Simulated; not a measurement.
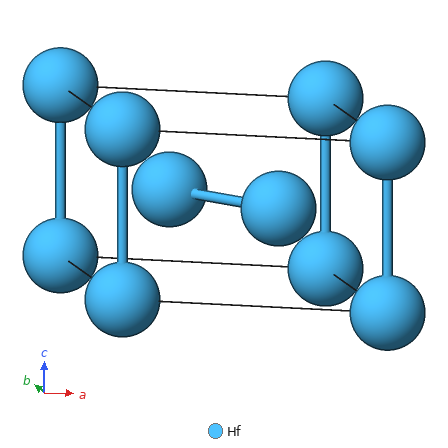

System: Hf, space group P6/mmm (No. 191). The picture shows the conventional cell.

Starting cell:
```
Hf
1.0
     4.91973    0.00000    0.00000
    -2.45986    4.26061    0.00000
     0.00000    0.00000    3.06138
Hf
3
Cartesian
  0.0000 0.0000 0.0000
  0.0000 2.8404 1.5307
  2.4599 1.4202 1.5307
```

Calculation: plane-wave DFT, scalar-relativistic PAW made under PBE with cores redone for the functional, no dispersion; the given relaxed cell is scaled uniformly, energy at zero smearing counts from the unscaled cell, pressure at the given Fermi-Dirac smearing is positive in compression. Level: PBEsol, no spin polarisation.

```csv
setting,value
wave cutoff,420 eV
smearing width,0.1 eV
k mesh,8×8×12
```

V(given) is 21.39 Å³/atom.

Describe the result: the energy change per atom and pressure against V/V(given). The V/V(given) takes the values 0.88, 0.92, 0.96, 1.00, 1.04, 1.08, 1.12.

A third-order Birch–Murnaghan fit gives V0 = 21.39 Å³/atom, B0 = 114 GPa and B′ = 3.6. The energy change per atom is 133 meV at V/V(given) 0.88 and 93 meV at 1.12; the lowest computed point is at V/V(given) 1.00 (0 meV), in a single well. The pressure falls from 18.39 GPa at V/V(given) 0.88 to −10.46 GPa at 1.12, and changes sign near 1.00.

| V/V(given) | energy change per atom (meV) | pressure (GPa) |
| --- | --- | --- |
| 0.88 | 133 | 18.39 |
| 0.92 | 55 | 11.12 |
| 0.96 | 13 | 5.10 |
| 1.00 | 0 | 0.09 |
| 1.04 | 12 | −4.09 |
| 1.08 | 44 | −7.56 |
| 1.12 | 93 | −10.46 |

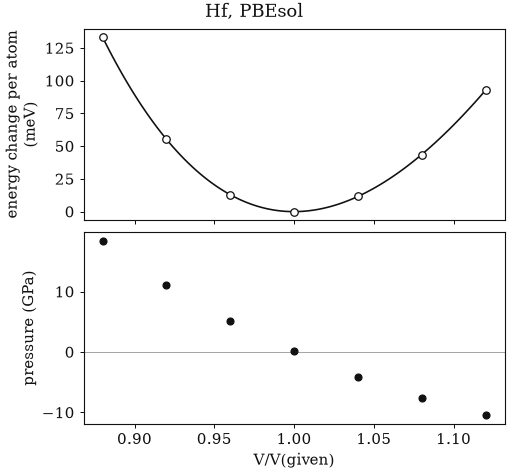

Run times: 7 timed runs behind this (PBEsol equation of state; inputs of 3 atoms) took 3.8 to 6.4 s of wall time each (median 5.2 s), on 2 threads of Intel Xeon 6975P-C (Granite Rapids). The hosts were shared, and the program was a development build.
